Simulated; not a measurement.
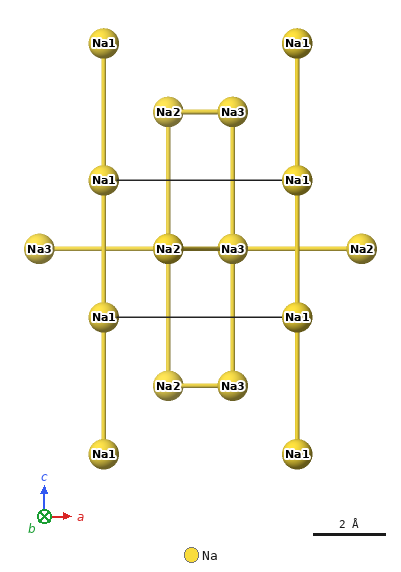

Crystalline Na (built on the omega_191 type), before the relaxation. Style: ball-and-stick. Shown: the cell of the calculation, along the b axis.

Case: omega type (P6/mmm, No. 191).

All numbers below come from DFT r2SCAN, scalar-relativistic, plane waves, PAW.

The input:
```yaml
crystal:
  lattice:
    - [6.2361128458, 0.0, 0.0]
    - [-3.1180564229, 5.4006321453, 0.0]
    - [0.0, 0.0, 3.8230083098]
  atoms:
    - { symbol: Na, position: [0.0, 0.0, 0.0] }
    - { symbol: Na, position: [0.3333333333, 0.6666666667, 0.5] }
    - { symbol: Na, position: [0.6666666667, 0.3333333333, 0.5] }
basis:
  ecutwfc: 500
kpoints:
  mp_grid: { grid: [9, 9, 12] }
hamiltonian:
  xc: r2scan
scf:
  occupations: { method: gaussian, width: 0.1 }
output:
  forces: true
  stress: true
  eigenvalues: true
relax:
  adjacent_minimum: "off"
  f_tol: 0.01
  max_steps: 80
  cell: { stress_tol: 0.05 }
```

Predict the outcome.

Over 3 accepted moves (4 points after the start) the energy falls by 39.0 meV per cell of the calculation. All forces vanish by symmetry, so only the cell relaxes. Pressure: −0.74 GPa at the start and −0.03 GPa at the end. At 1 point the geometry stayed and the basis and grid were re-selected for the new cell (energy shift of 0.3 meV per cell of the calculation at most each time). No atom moves by more than 0.005 Å relative to the cell. The drawn cell changes as follows: a = b 6.236 → 6.021 Å (−3.4 %), c 3.823 → 3.634 Å (−4.9 %); the volume changes by −11.4 %. Near-neighbour distances that change, for instance: Na1–Na1 3.823 → 3.634 Å, Na2–Na3 3.600 → 3.476 Å. The space group stays P6/mmm (No. 191).

Step by step:

```
step  E − E(0), meV/atom  pressure, GPa  volume, Å³/atom                      note
   0                0.00          -0.74           42.918                          
   1               -4.08          -0.64           41.993                          
   2              -12.79           0.15           37.199                          
   3              -13.10          -0.02           38.034                          
   4              -13.00          -0.03           38.034  same geometry, new basis
```

Final geometry:

```xyz
3
Lattice="6.0210 0.0000 0.0000 -3.0105 5.2143 0.0000 0.0000 0.0000 3.6344" Properties=species:S:1:pos:R:3 pbc="T T T"
Na    0.0000    0.0000    0.0000
Na    0.0000    3.4762    1.8172
Na    3.0105    1.7381    1.8172
```

The end point in the same view:

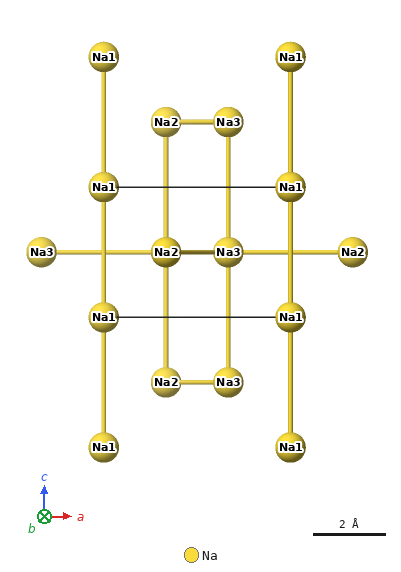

The r2SCAN cell relaxation behind this (3 atoms in its input) took 72 s (wall time) on one thread (processor not recorded). The program was a development build.
